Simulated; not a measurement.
Structure (in its standard cell), coordinates from a relaxation with the program, DFT PBE, scalar-relativistic, plane waves, PAW; the starting structure was generated, so it need not be a known form of this composition:

```cif
data_structure
_symmetry_space_group_name_H-M 'C2/c'
_symmetry_Int_Tables_number 15
_cell_length_a 8.7174
_cell_length_b 4.2594
_cell_length_c 8.7272
_cell_angle_alpha 90.000
_cell_angle_beta 92.471
_cell_angle_gamma 90.000
_cell_volume 323.75
loop_
_atom_site_label
_atom_site_type_symbol
_atom_site_symmetry_multiplicity
_atom_site_Wyckoff_symbol
_atom_site_fract_x
_atom_site_fract_y
_atom_site_fract_z
_atom_site_occupancy
Br1 Br 8 f 0.25000 0.39135 0.11834 1
```

### Predict the [100] zone-axis pattern (200 kV, kinematic, B = 1 Å²).

The spots form a rectangular net whose two shortest vectors correspond to d = 8.72 Å and 2.13 Å, 90.0° apart. They are 0 0 1 (itself extinct) and 0 2 0. The pattern has symmetry 2mm. The lattice centring (C) removes all reflections that break h + k = 2n; a glide plane extinguishes reflections such as 0 0 1, 0 0 3, 0 0 5; reflections such as 0 2 -2, 0 2 2, 0 2 -6 are allowed by the space group alone, but for these atoms absent or too weak to see.

Strongest reflections with d > 0.80 Å, one of each family (|F|² from tabulated Gaussian fits of the electron scattering factors, times a small damping for the curvature of the Ewald sphere):

```
  hkl  d (Å)  I (strongest = 100)
0 0 4  2.180                  100
0 2 1  2.069                   41
0 2 3  1.718                   36
0 0 8  1.090                   14
0 4 0  1.065                   12
0 2 7  1.075                   11
```

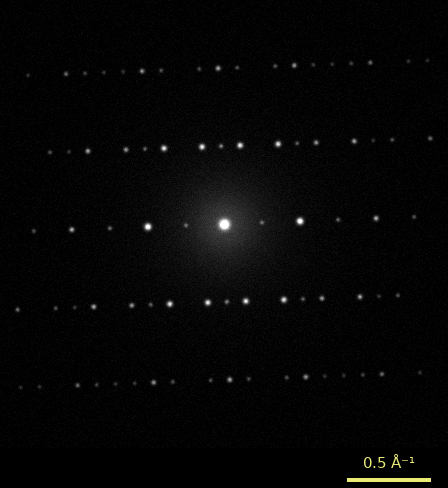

Calculated pattern, seen from the source side with [100] pointing towards the source.

Time and hardware: the PBE cell relaxation behind this (4 atoms in its input) took 39 s of wall time on one thread (processor not recorded). The program was a development build.
